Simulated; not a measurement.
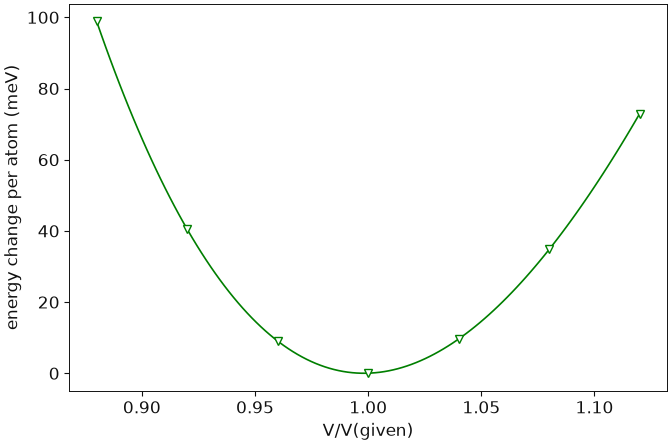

The picture above shows the energy change per atom against V/V(given).

How it was computed, with an electronic-structure code: plane-wave DFT, scalar-relativistic PAW made under PBE with cores redone for the functional, no dispersion; the given relaxed cell is scaled uniformly, energy at zero smearing counts from the unscaled cell, pressure at the given Fermi-Dirac smearing is positive in compression. Level: RPBE, no spin polarisation.

Q: For which of these solids was it computed?
A. Sc, Pm-3m (No. 221), 27.6 Å³/atom
B. Ti, P6_3/mmc (No. 194), 18.0 Å³/atom
C. Pt, Pm-3m (No. 221), 18.5 Å³/atom

A: B, Ti: energy change per atom from 0.00 meV to 98.88 meV, V0 17.98 Å³/atom, B0 104 GPa. The others give: Sc, energy change per atom from 0.00 meV to 43.48 meV, V0 27.46 Å³/atom, B0 32.8 GPa; Pt, energy change per atom from 0 meV to 179 meV, V0 18.43 Å³/atom, B0 168 GPa.

Timing: 21 timed runs behind this (RPBE equation of state) took 0.54 to 7.2 s of wall time each (median 1.1 s), on 2 threads (processor not recorded). The program was a development build.
